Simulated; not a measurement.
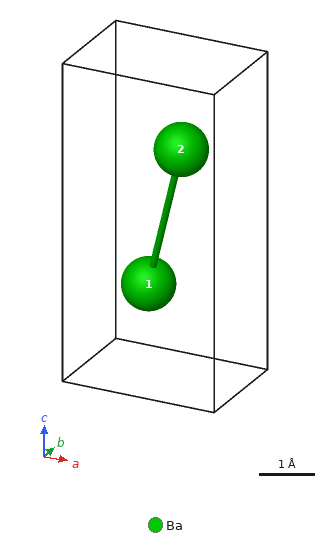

Fig. 1: The structure as given in the input (ball-and-stick view of the cell of the calculation, seen slightly off an axis; atoms are numbered from 1 in the order of the input). An atom can appear more than once, as a periodic image. Near neighbours in the periodic cell (some may lie outside the picture): Ba has 12 Ba at 3.70 to 3.87 Å.

## Band-structure calculation of Ba

The run: band-structure calculation of Ba (2 atoms in the cell). Method and program: DFT, PBE, PAW with the program's default frozen-core files, scalar-relativistic, no spin polarisation.

It belongs to a series of runs on one base structure; here: volume scaled by 0.6, PAW files. Figures and captions count atoms from 1; the log counts them from 0 in places.

Input
```yaml
crystal:
  lattice:
    - [3.8680672154, 0.0, 0.0]
    - [-1.9340336077, 3.349844472, 0.0]
    - [0.0, 0.0, 5.9118674229]
  atoms:
    - { symbol: Ba, position: [0.3333333333, 0.6666666667, 0.25] }
    - { symbol: Ba, position: [0.6666666667, 0.3333333333, 0.75] }
kpoints:
  mp_grid: { grid: [10, 10, 6] }
  band_path:
    path:
      - [0.0, 0.0, 0.0]
      - [0.5, 0.0, 0.0]
      - [0.3333333333, 0.3333333333, 0.0]
      - [0.0, 0.0, 0.0]
      - [0.0, 0.0, 0.5]
      - [0.5, 0.0, 0.5]
      - [0.3333333333, 0.3333333333, 0.5]
      - [0.0, 0.0, 0.5]
      - [0.5, 0.0, 0.5]
    npoints: 8
scf:
  occupations: { method: fermi_dirac, width: 0.1 }
hamiltonian:
  xc: pbe
  pseudopotentials: { kind: paw }
output:
  forces: true
  stress: true
  eigenvalues: true
  populations: true
  dos: { projected: true, de: 0.2, e_range: [-14, 8] }
  write_density: true
  write_potential: true
  elf: true
  volumetric_format: npy
```

Hardware: 1 thread of Arm Neoverse V2, 24 GiB of memory available, shared host.

Launched with:
```bash
dft run input.yaml --threads 1 --pin off --max-ram 2048MiB --backend cpu --events-out ev --progress --plain --runs-dir out
```

The program's output
```
Engine: dft, aarch64-unknown-linux-gnu
Pseudopotentials: kind: paw
Pseudopotential: Ba, paw, valence charge 10, recommended cutoff 420 eV (normal), Ba.paw
Functional definition: PBE
  parameter kappa = 0.804
  parameter beta = 0.06672455060314922
  exchange = pbe_x(kappa = kappa, mu = beta*pi^2/3)
  correlation = pbe_c(beta = beta)
Crystal: 2 atoms, lattice volume = 76.603 Å³
Basis set: ecut = 420 eV, 1519 PW (Γ), exchange–correlation on 54×54×80 points (8 copies of the dense FFT grid, shifted against one another)
Bands: 14, of which v1, the nominal top of the filled ones, is band 10 counted from 1 (9 counted from 0)
Symmetry: 24 space group operations
Space group: P63/mmc (ITA 194), of the structure as read, at distance tolerance 4.2e-5 Å
k-points: 56 of 600
Non-local potential: Ba, projectors of the file, l = 0: 3, l = 1: 2, l = 2: 2, l = 3: 2
PAW form: soft (Blöchl's): semilocal exchange-correlation on the pseudo side does not see the compensation charge
PAW one-centre angular grid: Ba, 194 points (default); XC on 64 Gauss nodes
Initial density: superposition of atomic densities (neutral atoms: chi_scale 0, normalization atom), corrected by the library's trained network
Initial wavefunctions: pseudopotential atomic-orbital guess
Functional: x = pbe(κ = 0.804, μ = 0.2195149727645171), c = pbe(β = 0.06672455060314922)
SCF iter   1: F=—  HF=-11898.237427 eV  |F-HF|=—  |Δ(HF+E_count)|=         —  Δρ=2.26e-3  dr2=4.60e-3  ethr=1.77e-3  ⟨swp⟩=6.0  Hψ=4802  notcnv=0
preconditioner: auto → Kerker (q_TF=auto, 2.181 Å⁻¹)  [metal: Δε(μ)=0.087 eV  Ē_g=11.686 eV  σ=0.100 eV  W_gap=0.21  n_scr=22 (ndim 8)  ℏωp=17.0 eV  f_vac=0.000  D(μ)=1.95/eV (n_scr^D=10)]
SCF iter   2: F=—  HF=-11898.237083 eV  |F-HF|=—  |Δ(HF+E_count)|=   3.45e-4  Δρ=1.48e-3  dr2=2.22e-3  ethr=2.30e-5  ⟨swp⟩=2.6  Hψ=1578  notcnv=0
SCF iter   3: F=—  HF=-11898.237406 eV  |F-HF|=—  |Δ(HF+E_count)|=   3.23e-4  Δρ=3.75e-4  dr2=1.52e-4  ethr=1.11e-5  ⟨swp⟩=2.6  Hψ=1169  notcnv=0
SCF iter   4: F=—  HF=-11898.237406 eV  |F-HF|=—  |Δ(HF+E_count)|=   8.51e-7  Δρ=1.79e-4  dr2=2.62e-5  ethr=7.60e-7  ⟨swp⟩=2.0  Hψ=1011  notcnv=0
SCF iter   5: F=—  HF=-11898.237399 eV  |F-HF|=—  |Δ(HF+E_count)|=   7.43e-6  Δρ=4.35e-5  dr2=1.97e-6  ethr=1.31e-7  ⟨swp⟩=2.8  Hψ=1343  notcnv=0
SCF iter   6: F=-11898.237399 eV  HF=-11898.237399 eV  |F-HF|=4.87e-8  |Δ(HF+E_count)|=   2.67e-7  Δρ=8.23e-6  dr2=9.15e-8  ethr=5.00e-10  ⟨swp⟩=7.6  Hψ=6225  notcnv=0
SCF 1 converged in 6 iterations: F = -11898.237399 eV  dr2 = 9.15e-8
  greatest PAW one-centre occupation: 0.959 electrons in one spin orbital (limit 2), on the Ba atom at site 1 (counted from 0), in its partial waves of l = 0
```

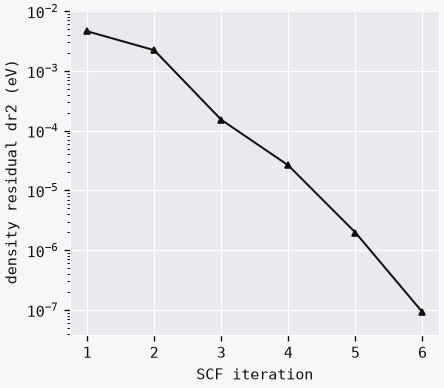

Fig. 2: Convergence of the self-consistent field: density residual dr2 against the SCF iteration. The residual falls at every step.

```
NSCF: frozen V_eff on 65 k-points
SCF converged after 6 iterations
Free energy (F): -11898.237399 eV
Harris-Foulkes:  -11898.237399 eV  (|F-HF|=4.87e-8)
Internal energy: -11898.167141 eV  (E = F + TS)
E sigma→0 (E₀):  -11898.202270 eV
Entropy (-TS):   -0.070258 eV (-35.129 meV/atom)
Fermi energy:    10.668795 eV
--- Per-component energies (eV) ---
  E_band       = -64.573960
  E_kinetic    = 342.403080
  E_local      = -490.051831  (includes V_loc(G=0)·N_el)
  E_nonlocal   = 116.249346
  E_hartree    = 156.377253
  E_xc         = -337.611583
  E_vxc        = -273.768464  (∫ρ·V_xc dr)
  E_paw        = -10452.494122  (= ΣΔE_a)
  E_vpaw       = -72.154033  (= ΣTr[D̂ρ^β])
  E_aug_tail   = -0.000004  (compensation charges beyond the density's cutoff)
  E_ewald      = -1233.039281
  E_smearing   = -0.070258  (= −TS)
  E_closure    = 0.000000  (closes the sum)
  Σ components = -11898.237399   (vs F -11898.237399, Δ=0.00e0)
--- Forces (eV/Å), atoms counted from 1 ---
  atom   1  Ba     0.00000000     0.00000000    -0.00000000
  atom   2  Ba    -0.00000000    -0.00000000     0.00000000
  max |Σ_I F_I| component: 2.31e-18 eV/Å
--- Stress (GPa, compression-positive) ---
        7.050902       0.000000      -0.000000
       -0.000000       7.050902       0.000000
       -0.000000       0.000000       7.152231
  P = ⅓ Tr σ = 7.0847 GPa (70.847 kbar)
--- Band table (eV; the first three rows and the last of 56) ---
  k-point 0: bands = ["-17.8016", "-17.4238", "-4.0590", "-2.4005", "-2.4005", "-2.0712", "-2.0712", "-1.9314", "8.0679", "9.2726", "12.5954", "12.5954", "13.1995", "13.4905"]
  k-point 1: bands = ["-17.7777", "-17.4506", "-3.9376", "-2.3791", "-2.3791", "-2.1050", "-2.0940", "-2.0940", "8.3226", "9.3571", "12.4778", "12.4778", "12.9981", "13.2463"]
  k-point 2: bands = ["-17.7114", "-17.5227", "-3.5950", "-2.5479", "-2.3203", "-2.3203", "-2.1558", "-2.1558", "8.9415", "9.5332", "12.3902", "12.3902", "12.5117", "12.8216"]
  k-point 55: bands = ["-17.4382", "-17.4382", "-3.6812", "-3.6812", "-3.0959", "-3.0959", "-2.2661", "-2.2661", "10.4787", "10.4787", "11.1864", "11.1864", "12.4880", "12.4880"]
--- Löwdin populations: 2 sites ---
  site symbol       q [e]
     0     Ba      8.9489
     1     Ba      8.9489
  spilling = 0.105113 (of n_electrons = 20.000000)
```

File dos.tsv
```
# E-E_F[eV]	g_bin_mean(E)[states/eV]	N(E)
# format = dft-dos/2
# fermi_ev = 10.668795
# fermi_mp_grid = 10 10 6
# fermi_mp_shift = 0 0 0
# tetrahedron_fermi_ev = 10.661472
# g_bin_mean(E): the states in a bin one row spacing wide, centred on E, divided by that spacing. States that the method places at a single energy (under output.dos.method: tetrahedron, those of a tetrahedron whose four corners have one energy) are counted whole in the row whose bin holds that energy (on the edge of two bins, in the lower row). The sum of g_bin_mean over a run of rows, times the row spacing, is the number of states from half a spacing under the first of them to half a spacing over the last (a plain sum, not the trapezoid rule).
-14.000000	3.838367e0	7.064845e0
-13.800000	4.295590e0	7.810915e0
-13.600000	4.974377e0	8.710965e0
-13.400000	7.836607e0	1.004734e1
-13.200000	8.413397e0	1.161128e1
-13.000000	1.276486e1	1.370324e1
-12.800000	4.436714e0	1.572290e1
-12.600000	1.800178e-1	1.600000e1
-12.400000	0.000000e0	1.600000e1
-12.200000	0.000000e0	1.600000e1
-12.000000	0.000000e0	1.600000e1
-11.800000	0.000000e0	1.600000e1
-11.600000	0.000000e0	1.600000e1
-11.400000	0.000000e0	1.600000e1
-11.200000	0.000000e0	1.600000e1
-11.000000	0.000000e0	1.600000e1
-10.800000	0.000000e0	1.600000e1
-10.600000	0.000000e0	1.600000e1
-10.400000	0.000000e0	1.600000e1
-10.200000	0.000000e0	1.600000e1
-10.000000	0.000000e0	1.600000e1
-9.800000	0.000000e0	1.600000e1
-9.600000	0.000000e0	1.600000e1
-9.400000	0.000000e0	1.600000e1
-9.200000	0.000000e0	1.600000e1
-9.000000	0.000000e0	1.600000e1
-8.800000	0.000000e0	1.600000e1
-8.600000	0.000000e0	1.600000e1
-8.400000	0.000000e0	1.600000e1
-8.200000	0.000000e0	1.600000e1
-8.000000	0.000000e0	1.600000e1
-7.800000	0.000000e0	1.600000e1
-7.600000	0.000000e0	1.600000e1
-7.400000	0.000000e0	1.600000e1
-7.200000	0.000000e0	1.600000e1
-7.000000	0.000000e0	1.600000e1
-6.800000	0.000000e0	1.600000e1
-6.600000	0.000000e0	1.600000e1
-6.400000	0.000000e0	1.600000e1
-6.200000	0.000000e0	1.600000e1
-6.000000	0.000000e0	1.600000e1
-5.800000	0.000000e0	1.600000e1
-5.600000	0.000000e0	1.600000e1
-5.400000	0.000000e0	1.600000e1
-5.200000	0.000000e0	1.600000e1
-5.000000	0.000000e0	1.600000e1
-4.800000	0.000000e0	1.600000e1
-4.600000	0.000000e0	1.600000e1
-4.400000	0.000000e0	1.600000e1
-4.200000	0.000000e0	1.600000e1
-4.000000	0.000000e0	1.600000e1
-3.800000	0.000000e0	1.600000e1
-3.600000	0.000000e0	1.600000e1
-3.400000	0.000000e0	1.600000e1
-3.200000	0.000000e0	1.600000e1
-3.000000	0.000000e0	1.600000e1
-2.800000	0.000000e0	1.600000e1
-2.600000	1.646552e-3	1.600000e1
-2.400000	4.218584e-2	1.600260e1
-2.200000	1.074785e-1	1.601862e1
-2.000000	1.425247e-1	1.604328e1
-1.800000	1.969992e-1	1.607700e1
-1.600000	2.599164e-1	1.612232e1
-1.400000	4.449397e-1	1.618355e1
-1.200000	1.836421e0	1.636860e1
-1.000000	3.487700e0	1.693591e1
-0.800000	3.917762e0	1.769332e1
-0.600000	3.874785e0	1.847579e1
-0.400000	3.095612e0	1.919007e1
-0.200000	2.055641e0	1.971719e1
0.000000	1.047884e0	2.000675e1
0.200000	2.761797e0	2.026204e1
0.400000	3.960405e0	2.114958e1
0.600000	2.954703e0	2.173520e1
0.800000	3.692265e0	2.237726e1
1.000000	3.716506e0	2.322412e1
1.200000	1.091372e0	2.364315e1
1.400000	8.584600e-1	2.381513e1
1.600000	3.361959e0	2.412483e1
1.800000	5.219261e0	2.520411e1
2.000000	3.107783e0	2.594068e1
2.200000	4.109270e0	2.663194e1
2.400000	2.006724e0	2.730910e1
2.600000	1.247881e0	2.760021e1
2.800000	1.077246e0	2.784366e1
3.000000	2.972061e-1	2.797931e1
3.200000	2.566644e-2	2.799955e1
3.400000	0.000000e0	2.800000e1
3.600000	0.000000e0	2.800000e1
3.800000	0.000000e0	2.800000e1
4.000000	0.000000e0	2.800000e1
4.200000	0.000000e0	2.800000e1
4.400000	0.000000e0	2.800000e1
4.600000	0.000000e0	2.800000e1
4.800000	0.000000e0	2.800000e1
5.000000	0.000000e0	2.800000e1
5.200000	0.000000e0	2.800000e1
5.400000	0.000000e0	2.800000e1
5.600000	0.000000e0	2.800000e1
5.800000	0.000000e0	2.800000e1
6.000000	0.000000e0	2.800000e1
6.200000	0.000000e0	2.800000e1
6.400000	0.000000e0	2.800000e1
6.600000	0.000000e0	2.800000e1
6.800000	0.000000e0	2.800000e1
7.000000	0.000000e0	2.800000e1
7.200000	0.000000e0	2.800000e1
7.400000	0.000000e0	2.800000e1
7.600000	0.000000e0	2.800000e1
7.800000	0.000000e0	2.800000e1
8.000000	0.000000e0	2.800000e1
```

File populations.tsv
```
# site	symbol	l	j	q
# orbitals = lowdin
# n_electrons = 20.000000
# spilling = 0.105113
0	Ba	0_5S	-	1.956571
0	Ba	0_6S	-	1.051282
0	Ba	1_5P	-	5.941015
1	Ba	0_5S	-	1.956571
1	Ba	0_6S	-	1.051282
1	Ba	1_5P	-	5.941015
```

File rho_z.tsv
```
# z_ang	rho[e/angstrom^3]
# format = dft-planar-average/11
# lattice	3.868067215	0.000000000	0.000000000
# lattice	-1.934033608	3.349844472	0.000000000
# lattice	0.000000000	0.000000000	5.911867423
# sites	2
# site	56	0.000000000	2.233229648	1.477966856
# site	56	1.934033608	1.116614824	4.433900567
0.000000	9.038880e-2
0.147797	9.632874e-2
0.295593	1.157532e-1
0.443390	1.523388e-1
0.591187	2.074476e-1
0.738983	2.740488e-1
0.886780	3.360907e-1
1.034577	3.784302e-1
1.182373	3.983432e-1
1.330170	4.042927e-1
1.477967	4.052205e-1
1.625764	4.042927e-1
1.773560	3.983432e-1
1.921357	3.784302e-1
2.069154	3.360907e-1
2.216950	2.740488e-1
2.364747	2.074476e-1
2.512544	1.523388e-1
2.660340	1.157532e-1
2.808137	9.632874e-2
2.955934	9.038880e-2
3.103730	9.632874e-2
3.251527	1.157532e-1
3.399324	1.523388e-1
3.547120	2.074476e-1
3.694917	2.740488e-1
3.842714	3.360907e-1
3.990511	3.784302e-1
4.138307	3.983432e-1
4.286104	4.042927e-1
4.433901	4.052205e-1
4.581697	4.042927e-1
4.729494	3.983432e-1
4.877291	3.784302e-1
5.025087	3.360907e-1
5.172884	2.740488e-1
5.320681	2.074476e-1
5.468477	1.523388e-1
5.616274	1.157532e-1
5.764071	9.632874e-2
```

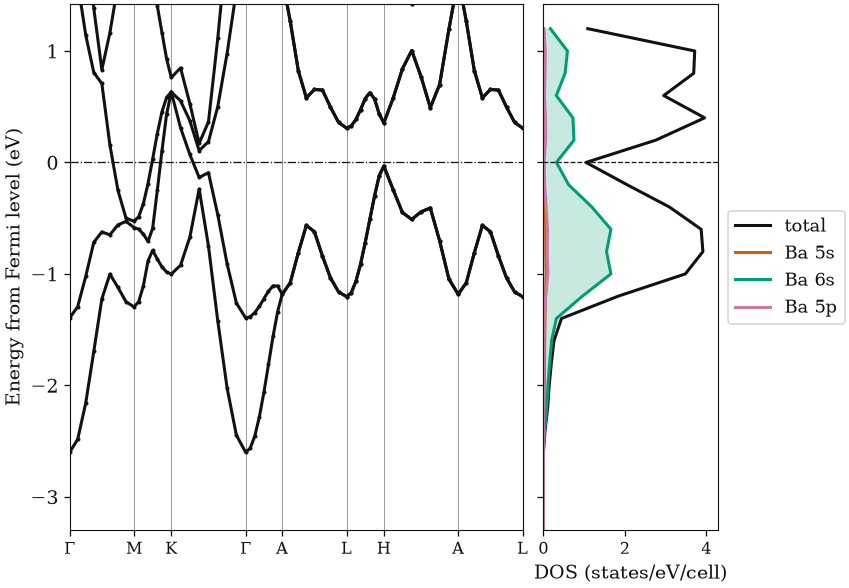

Fig. 3: Band structure along Γ–M–K–Γ–A–L–H–A–L and density of states (projected on Löwdin-orthogonalised atomic shells), with energies from the Fermi level. Bands cross the Fermi level: a metal at this level of theory.

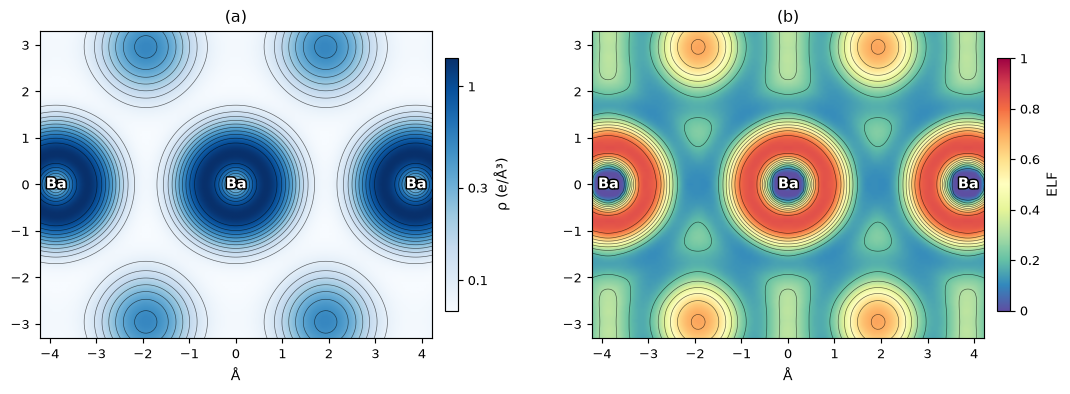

Fig. 4: (a) valence charge density (pseudo); (b) electron localisation function on the (100) plane of the conventional cell. The section cuts through Ba sites. Ba–Ba (3.87 Å): ρ at the midpoint is about 0.08 e/Å³; the ELF is about 0.10 at the midpoint; no shared electron pair. Away from the nuclei the density in this plane falls to 0.07 e/Å³ at its lowest. The strong features right at Ba lie inside the PAW spheres (semicore, d or f shells) and say nothing about bonding. The plotted fields are those of the smooth pseudo-waves, so they aren't physical inside the PAW spheres.

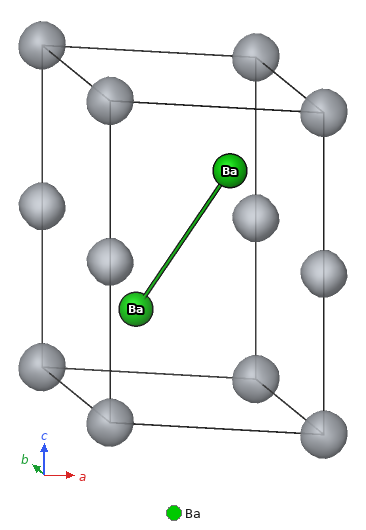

Fig. 5: Isosurface of the ELF at 0.6 (grey), seen slightly off an axis. Core shells and regions of very low density are left out. Sticks mark near contacts. The outline is the cell set on symmetry axes. Values along some short contacts: Ba–Ba (3.70 Å): the ELF is about 0.05 at the midpoint (no localised pair between them). Ba–Ba (3.87 Å): the ELF is about 0.10 at the midpoint (no localised pair between them).

Summary

| quantity | value |
| --- | --- |
| outcome | converged |
| space group (tolerance 0.01 Å) | P6₃/mmc (194) |
| electrons treated | 20 |
| free energy | −11898.2374 eV |
| Fermi energy | 10.669 eV |
| pressure | 7.08 GPa |
| electronic character | metal |
| largest force (length of the vector) | under 0.001 eV/Å |
| wall time | 6.8 s |
| peak memory | 0.34 GiB |

The cell is under a pressure of 7.1 GPa at this level, so it is not at its volume of zero pressure.
